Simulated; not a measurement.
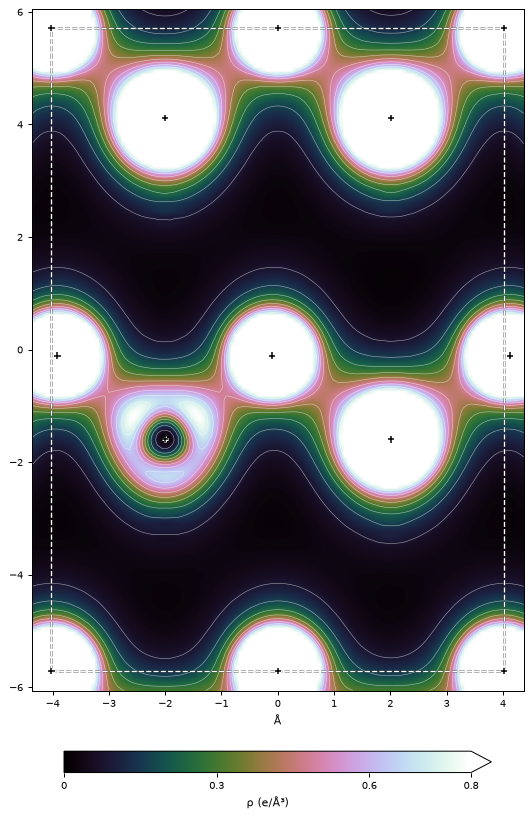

The valence pseudo-density on a plane through atoms (crosses mark nuclei in the plane).

Method: DFT PBEsol, spin-orbit coupling, plane waves, PAW.

Candidates:
A. Ga8Sb3P5, a = 8.04 Å, b = 8.04 Å, c = 11.42 Å, α = 90.00°, β = 90.00°, γ = 90.00°. Space group I-4m2; a generated structure, not necessarily the stable one.
B. InAs, a = 4.28 Å, b = 4.28 Å, c = 7.00 Å, α = 90.00°, β = 90.00°, γ = 120.00°. Space group P6₃mc; a generated structure, not necessarily the stable one.

> Which system is this?

Candidate A: Ga8Sb3P5 on the (100) plane of the conventional cell, which holds Ga, Sb and P. Ga–Sb (2.57 Å): the density is about 0.47 e/Å³ at the midpoint. Ga–P (2.42 Å): ρ is about 0.5 e/Å³ halfway.

Of two timed runs behind this (PBEsol single point with spin-orbit coupling), the shorter took 16 s of wall time and the longer 19 s, on 4 to 8 threads of AMD EPYC 7R13 (Zen 3) or Intel Xeon 6975P-C (Granite Rapids). Shared hosts; development build.
